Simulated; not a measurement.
**GaN: Wannier-function calculation**

- system: GaN (P6₃mc, 4 atoms in the cell)
- method: maximally localised Wannier functions of r2SCAN bands, plane waves, PAW, no spin polarisation

The structure was built on a prototype by a generator. The geometry comes from this level: r2SCAN. It belongs to a series of runs on one base structure; here: anion p.

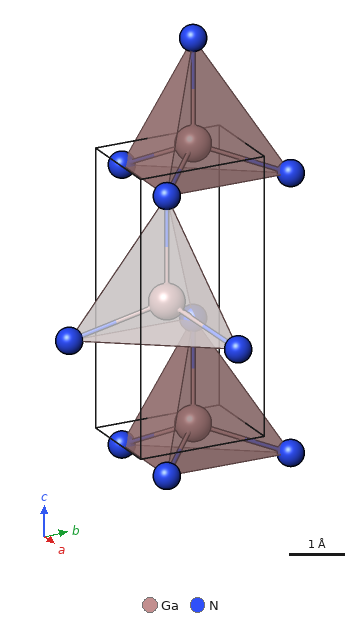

Figure 1. The structure (polyhedral view of the cell of the calculation, seen slightly off an axis; polyhedra are completed across the faces of the cell).

Summary:

```json
{"quantity": "outcome", "value": "converged"}
{"quantity": "space group (tolerance 0.01 Å)", "value": "P6₃mc (186)"}
{"quantity": "electrons treated", "value": "36"}
{"quantity": "free energy", "value": "−8352.7742 eV"}
{"quantity": "total spread of the Wannier functions", "value": "9.375 Å²"}
{"quantity": "Fermi energy", "value": "9.486 eV"}
{"quantity": "gap on the k-point mesh", "value": "2.35 eV"}
{"quantity": "hardware", "value": "4 threads of Arm Neoverse N1, 60 GiB of memory available, shared host"}
{"quantity": "wall time", "value": "9.7 s (CPU time 35 s)"}
{"quantity": "peak memory", "value": "0.51 GiB"}
```

Input file:
```yaml
crystal:
  lattice:
    - [3.1831494038, 0.0, 0.0]
    - [-1.5915747019, 2.7566882477, 0.0]
    - [0.0, 0.0, 5.1836255107]
  atoms:
    - { symbol: Ga, position: [0.3333333333, 0.6666666667, -0.0008868064] }
    - { symbol: Ga, position: [0.6666666667, 0.3333333333, 0.4991131936] }
    - { symbol: "N", position: [0.3333333333, 0.6666666667, 0.3758868064] }
    - { symbol: "N", position: [0.6666666667, 0.3333333333, 0.8758868064] }
kpoints:
  mp_grid: { grid: [9, 9, 4] }
  band_path:
    path:
      - [[0.0, 0.0, 0.0], [0.5, 6.637317568321e-17, -3.923220319664e-19], [0.3333333333333, 0.3333333333333, -7.846440639327e-19], [0.0, 0.0, 0.0], [7.428269403092e-51, 1.091957918323e-35, 0.5], [0.5, 6.626224462031e-17, 0.5], [0.3333333333333, 0.3333333333333, 0.5], [7.428269403092e-51, 1.091957918323e-35, 0.5]]
      - [[0.5, 6.626224462031e-17, 0.5], [0.5, 6.637317568321e-17, -3.923220319664e-19]]
      - [[0.3333333333333, 0.3333333333333, 0.5], [0.3333333333333, 0.3333333333333, -7.846440639327e-19]]
    npoints: 10
hamiltonian:
  xc: r2scan
scf:
  occupations: { method: fixed }
  n_extra_bands: 6
output:
  forces: false
  stress: false
  eigenvalues: true
  wannier:
    kmesh: [6, 6, 4]
    projections: [{ species: "N", l: p, shell: 2 }]
    minimise: true
    write_hr: true
    conv_tol: 1.0e-08
    max_iter: 3000
  write_density: true
  write_potential: true
  elf: true
  volumetric_format: npy
```

File wannier.win:
```
! dft wannier90 interface
! projections by site (counted from 0) and shell: 2 2P, 3 2P
! states of the run's bands (counted from 1): 13-18
! their least projectability: 0.7169
num_bands = 6
num_wann  = 6
num_iter  = 2000
conv_tol = 1e-8
conv_window = 5
guiding_centres = true
write_hr = true

begin unit_cell_cart
Ang
        3.183149403781473                      0.0                      0.0
      -1.5915747018907365        2.756688247716045                      0.0
                      0.0                      0.0             5.1836255107
end unit_cell_cart

begin atoms_frac
Ga        0.3333333333333333       0.6666666666666666            -0.0008868064
Ga        0.6666666666666666       0.3333333333333333             0.4991131936
N         0.3333333333333333       0.6666666666666666             0.3758868064
N         0.6666666666666666       0.3333333333333333             0.8758868064
end atoms_frac

mp_grid = 6 6 4
```

Run as:
```bash
dft run input.yaml --threads 4 --pin off --max-ram 3686MiB --backend cpu --events-out ev --progress --plain --runs-dir out
```

The program's output:
```
scf.n_extra_bands = 6 over 18 filled bands (N_el = 36.0): the run solves 24 bands
Engine: dft, aarch64-unknown-linux-gnu
Pseudopotentials: kind: paw
Pseudopotential: Ga, paw, valence charge 13, recommended cutoff 500 eV (meta_gga), Ga.paw
Pseudopotential: N, paw, valence charge 5, recommended cutoff 500 eV (meta_gga), N.paw
Functional definition: r2SCAN
  parameter k0 = 0.174
  parameter k1 = 0.065
  parameter a1 = 4.9479
  exchange = r2scan_x(k0 = k0, k1 = k1, a1 = a1)
  correlation = r2scan_c
Crystal: 4 atoms, lattice volume = 45.486 Å³
Basis set: ecut = 500 eV, 1129 PW (Γ), exchange–correlation on 96×96×160 points (64 copies of the dense FFT grid, shifted against one another)
Bands: 24, of which v1, the nominal top of the filled ones, is band 18 counted from 1 (17 counted from 0)
Symmetry: 12 space group operations
Space group: P63mc (ITA 186), of the structure as read, at distance tolerance 3.6e-5 Å
k-points: 36 of 324 (time reversal used)
Non-local potential: Ga, projectors of the file, l = 0: 2, l = 1: 2, l = 2: 3, l = 3: 1
Non-local potential: N, projectors of the file, l = 0: 2, l = 1: 2, l = 2: 1
PAW form: soft (Blöchl's): semilocal exchange-correlation on the pseudo side does not see the compensation charge
PAW frozen core: Ga, regenerated for the run's functional (the file was generated under x = pbe(κ = 0.804, μ = 0.2195149727645171), c = pbe(β = 0.06672455060314922))
PAW frozen core: N, regenerated for the run's functional (the file was generated under x = pbe(κ = 0.804, μ = 0.2195149727645171), c = pbe(β = 0.06672455060314922))
PAW one-centre angular grid: Ga, 590 points (default); XC on 160 Gauss nodes
PAW one-centre angular grid: N, 302 points (default); XC on 160 Gauss nodes
Initial density: superposition of atomic densities (neutral atoms: chi_scale 0, normalization atom), corrected by the library's trained network
Initial wavefunctions: pseudopotential atomic-orbital guess
Functional: x = r2scan, c = r2scan; τ floored in thin density (d = 2e-4 eV/Å³)
SCF iter   1: F=—  HF=-8352.711367 eV  |F-HF|=—  |Δ(HF+E_count)|=         —  Δρ=1.25e-2  dr2=2.67e-2  dr2_τ=1.92e-1  ethr=1.77e-3  ⟨swp⟩=4.1  Hψ=3015  notcnv=0  defer=97
preconditioner: auto → Resta (q_TF=auto, 2.624 Å⁻¹)  ε∞=4.1  [insulator: Δε(μ)=2.312 eV  Ē_g=18.809 eV  n_scr=22 (ndim 8)  ℏωp=33.0 eV  f_vac=0.008  ε∞_Penn≈4.1]
SCF iter   2: F=—  HF=-8352.774698 eV  |F-HF|=—  |Δ(HF+E_count)|=   6.33e-2  Δρ=5.82e-3  dr2=9.37e-3  dr2_τ=3.13e-4  ethr=7.41e-5  ⟨swp⟩=2.3  Hψ=1893  notcnv=0  defer=141
SCF iter   3: F=—  HF=-8352.774176 eV  |F-HF|=—  |Δ(HF+E_count)|=   5.23e-4  Δρ=3.67e-3  dr2=2.58e-3  dr2_τ=8.94e-5  ethr=2.60e-5  ⟨swp⟩=3.0  Hψ=1452  notcnv=0  defer=142
SCF iter   4: F=—  HF=-8352.774203 eV  |F-HF|=—  |Δ(HF+E_count)|=   2.77e-5  Δρ=2.85e-4  dr2=1.97e-5  dr2_τ=8.95e-6  ethr=7.15e-6  ⟨swp⟩=3.0  Hψ=1455  notcnv=0  defer=142
SCF iter   5: F=—  HF=-8352.774228 eV  |F-HF|=—  |Δ(HF+E_count)|=   2.42e-5  Δρ=1.29e-4  dr2=3.74e-6  dr2_τ=4.32e-7  ethr=5.48e-8  ⟨swp⟩=2.0  Hψ=1361  notcnv=0  defer=73
SCF iter   6: F=—  HF=-8352.774232 eV  |F-HF|=—  |Δ(HF+E_count)|=   4.40e-6  Δρ=3.80e-5  dr2=6.89e-7  dr2_τ=3.20e-8  ethr=1.04e-8  ⟨swp⟩=2.7  Hψ=1441  notcnv=0  defer=75
SCF iter   7: F=—  HF=-8352.774232 eV  |F-HF|=—  |Δ(HF+E_count)|=   3.86e-8  Δρ=1.75e-5  dr2=1.37e-7  dr2_τ=9.25e-9  ethr=1.91e-9  ⟨swp⟩=2.1  Hψ=1429  notcnv=0  defer=75
SCF iter   8: F=-8352.774232 eV  HF=-8352.774232 eV  |F-HF|=1.81e-8  |Δ(HF+E_count)|=   2.21e-8  Δρ=8.23e-6  dr2=3.05e-8  dr2_τ=5.60e-10  ethr=2.78e-10  ⟨swp⟩=6.8  Hψ=2950  notcnv=0
SCF 1 converged in 8 iterations: F = -8352.774232 eV  dr2 = 3.05e-8
  greatest PAW one-centre occupation: 0.995 electrons in one spin orbital (limit 2), on the Ga atom at site 1 (counted from 0), in its partial waves of l = 2
```

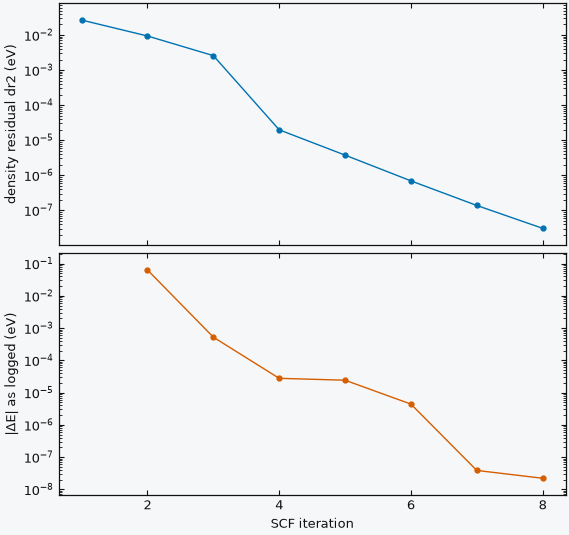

Figure 2. Convergence of the self-consistent field: density residual dr2 and size of the energy change against the SCF iteration. The residual falls at every step.

```
NSCF: frozen V_eff on 93 k-points
NSCF: frozen V_eff on 24 k-points
the Wannier pass solved 24 of the 144 points of its mesh, and has the states at the others by symmetry: states obtained by the crystal's operations at points that were solved too leave a residual of 3.92e-13 eV (read by the count's bands and the next), within 6.67e-6 eV
SCF converged after 8 iterations
Free energy (F): -8352.774232 eV
Harris-Foulkes:  -8352.774232 eV  (|F-HF|=1.81e-8)
Internal energy: -8352.774232 eV  (E = F + TS)
E sigma→0 (E₀):  -8352.774232 eV
Fermi energy:    9.486234 eV
--- Per-component energies (eV) ---
  E_band       = -29.667275
  E_kinetic    = 494.363972
  E_local      = -3904.084176  (includes V_loc(G=0)·N_el)
  E_nonlocal   = 952.977251
  E_hartree    = 1801.786840
  E_xc         = -243.546749
  E_vxc        = -287.262332  (∫ρ·V_xc dr)
  E_paw        = -4274.773751  (= ΣΔE_a)
  E_vpaw       = -904.920322  (= ΣTr[D̂ρ^β])
  E_aug_tail   = -0.000045  (compensation charges beyond the density's cutoff)
  E_vtau       = 15.681553  (kinetic-family band-sum trace: ∫τ·v_τ [+ j·A + Jᵃ·Aᵃ] dr)
  E_ewald      = -3178.132305
  E_core_change = -1.365269  (= ΣΔE_core)
  E_smearing   = -0.000000  (= −TS)
  E_closure    = -0.000000  (closes the sum)
  Σ components = -8352.774232   (vs F -8352.774232, Δ=0.00e0)
--- Band table (eV; the first three rows and the last of 36) ---
  k-point 0: bands = ["-7.3243", "-6.3460", "-4.4047", "-4.3894", "-4.3894", "-4.3221", "-4.3221", "-4.1097", "-4.1097", "-4.0124", "-4.0124", "-2.8753", "2.2938", "8.4188", "8.4188", "9.4502", "9.4862", "9.4862", "11.8368", "14.3204", "19.4570", "20.0857", "20.0857", "20.9713"]
  k-point 1: bands = ["-7.1491", "-6.4401", "-4.3844", "-4.3844", "-4.3448", "-4.3366", "-4.3366", "-4.0910", "-4.0910", "-4.0225", "-4.0225", "-3.3838", "3.3442", "7.9424", "8.5686", "8.5686", "9.3235", "9.3235", "13.0462", "14.4223", "19.0373", "19.7667", "20.1669", "20.1669"]
  k-point 2: bands = ["-6.7525", "-6.7525", "-4.3652", "-4.3652", "-4.3652", "-4.3652", "-4.0555", "-4.0555", "-4.0526", "-4.0526", "-4.0526", "-4.0526", "5.5577", "5.5577", "8.9396", "8.9396", "8.9396", "8.9396", "14.2666", "14.2666", "18.6820", "18.6820", "20.6063", "20.6063"]
  k-point 35: bands = ["-6.1576", "-6.1576", "-4.2545", "-4.2545", "-4.2392", "-4.2392", "-4.0893", "-4.0893", "-4.0707", "-4.0707", "-2.4641", "-2.4641", "3.2349", "3.2349", "5.1877", "5.1877", "7.9614", "7.9614", "16.5186", "16.5186", "17.3668", "17.3668", "19.3513", "19.3513"]
Wannier search: line search 1 of at most 3000: gauge-dependent spread (as the search counts it) 0.1694845 Å², largest recent change 1.7e-2 Å² and fall left 1.5e-5 Å² against conv_tol 1.0e-8 Å², 0 stops escaped
```

File v_z.tsv:
```
# z_ang	v_es[eV]	v_tot[eV]
# format = dft-planar-average/11
# xc	r2scan
# density_cutoff_ev	2000
# datasets	Ga=:simpson_from_first_knot:soft:shift=0	N=:simpson_from_first_knot:soft:shift=0
# lattice	3.183149404	0.000000000	0.000000000
# lattice	-1.591574702	2.756688248	0.000000000
# lattice	0.000000000	0.000000000	5.183625511
# sites	4
# site	31	0.000000000	1.837792165	-0.004596872
# site	31	1.591574702	0.918896083	2.587215883
# site	7	0.000000000	1.837792165	1.948456439
# site	7	1.591574702	0.918896083	4.540269194
0.000000	2.803335e0	-1.047247e1
0.129591	3.629904e0	-8.817151e0
0.259181	4.227378e0	-7.323739e0
0.388772	5.011822e0	-5.523921e0
0.518363	6.089849e0	-3.348402e0
0.647953	7.496721e0	-1.227294e0
0.777544	9.103895e0	6.243007e-1
0.907134	1.056303e1	2.286382e0
1.036725	1.148704e1	3.048870e0
1.166316	1.179643e1	2.784388e0
1.295906	1.124728e1	1.573954e0
1.425497	9.647803e0	-9.394999e-1
1.555088	7.286155e0	-4.291700e0
1.684678	4.502034e0	-7.911148e0
1.814269	1.788794e0	-1.131373e1
1.943860	-2.100573e-1	-1.391509e1
2.073450	-1.095973e0	-1.520807e1
2.203041	-8.703069e-1	-1.525388e1
2.332631	1.656430e-1	-1.416698e1
2.462222	1.544870e0	-1.235188e1
2.591813	2.803335e0	-1.047247e1
2.721403	3.629904e0	-8.817151e0
2.850994	4.227378e0	-7.323739e0
2.980585	5.011822e0	-5.523921e0
3.110175	6.089849e0	-3.348402e0
3.239766	7.496721e0	-1.227294e0
3.369357	9.103895e0	6.243007e-1
3.498947	1.056303e1	2.286382e0
3.628538	1.148704e1	3.048870e0
3.758128	1.179643e1	2.784388e0
3.887719	1.124728e1	1.573954e0
4.017310	9.647803e0	-9.394999e-1
4.146900	7.286155e0	-4.291700e0
4.276491	4.502034e0	-7.911148e0
4.406082	1.788794e0	-1.131373e1
4.535672	-2.100573e-1	-1.391509e1
4.665263	-1.095973e0	-1.520807e1
4.794854	-8.703069e-1	-1.525388e1
4.924444	1.656430e-1	-1.416698e1
5.054035	1.544870e0	-1.235188e1
```

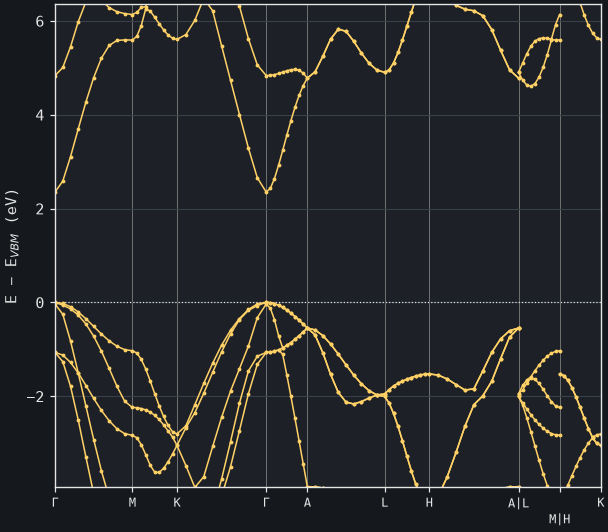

Figure 3. Band structure along Γ–M–K–Γ–A–L–H–A|L–M|H–K, with energies from the valence-band top. There is a gap of 2.35 eV on this path, direct, at Γ.

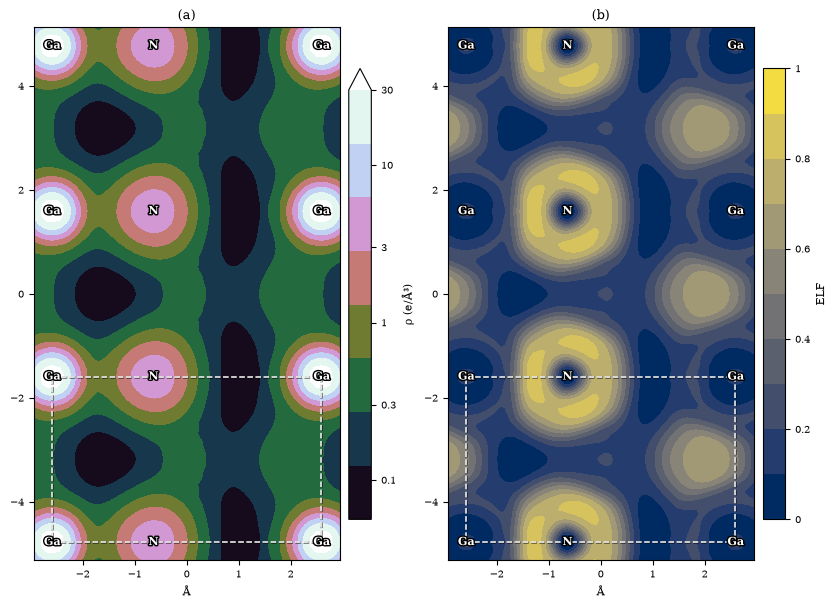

Figure 4. (a) valence electron density; (b) ELF on the (11̄0) plane of the conventional cell. The plane passes through Ga and N nuclei. Ga–N (1.95 Å): the density is about 0.76 e/Å³ at the midpoint; the ELF is about 0.50 at the midpoint. Away from the nuclei the density in this plane falls to 0.06 e/Å³ at its lowest. The plotted fields are those of the smooth pseudo-waves, so they aren't physical inside the PAW spheres.

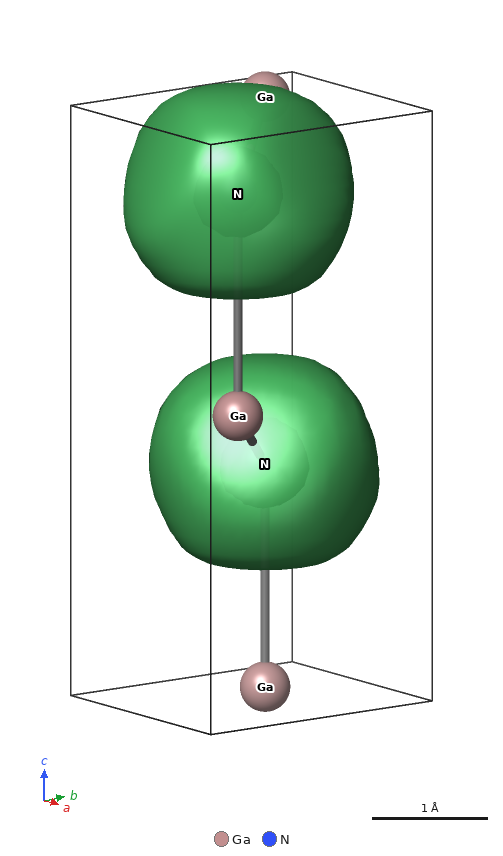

Figure 5. Isosurface of the ELF at 0.6 (green), seen at an oblique angle. Core shells and regions of very low density are left out. Sticks mark near contacts. The outline is the cell set on symmetry axes. Values along some short contacts: Ga–N (1.95 Å): the ELF is about 0.50 at the midpoint.
